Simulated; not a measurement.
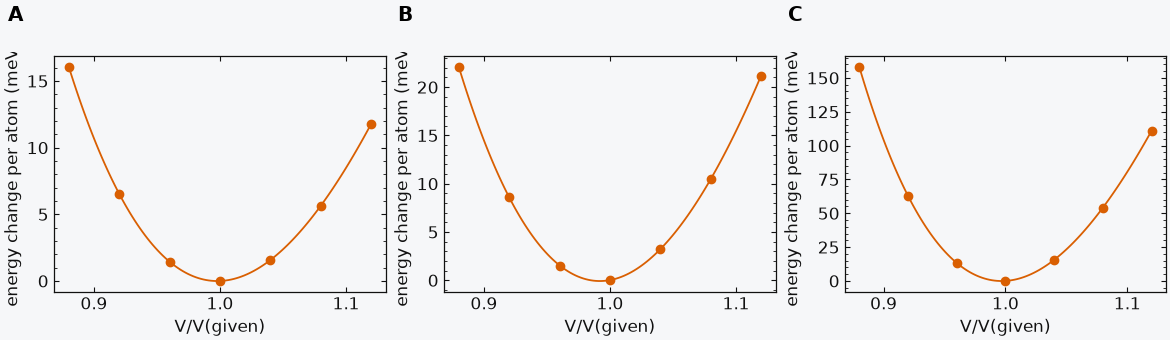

Each panel shows the energy change per atom against V/V(given) for one of these solids: Ba, Fm-3m (No. 225), 53.7 Å³/atom; Co, Im-3m (No. 229), 9.8 Å³/atom; Na, P6_3/mmc (No. 194), 33.5 Å³/atom.

Calculation: plane-wave DFT, scalar-relativistic PAW made under PBE with cores redone for the functional, no dispersion; the given relaxed cell is scaled uniformly, energy at zero smearing counts from the unscaled cell, pressure at the given Fermi-Dirac smearing is positive in compression. Level: LDA, no spin polarisation.

**Which panel belongs to which solid?**

A is Na (energy change per atom from 0.00 meV to 16.08 meV, V0 33.41 Å³/atom, B0 9.08 GPa); B is Ba (energy change per atom from 0.00 meV to 22.11 meV, V0 53.26 Å³/atom, B0 9.02 GPa); C is Co (energy change per atom from 0 meV to 158 meV, V0 9.797 Å³/atom, B0 297 GPa).

For Co, limits of the calculation: held non-magnetic: a magnetic state may lie lower.

Time and hardware: 21 timed runs behind this took 0.8 to 2.9 s of wall time each (median 1 s), on 2 threads of Arm Neoverse V2 or Intel Xeon Platinum 8488C (Sapphire Rapids), where recorded. Some hosts were shared, so the times are rough. The program was a development build.
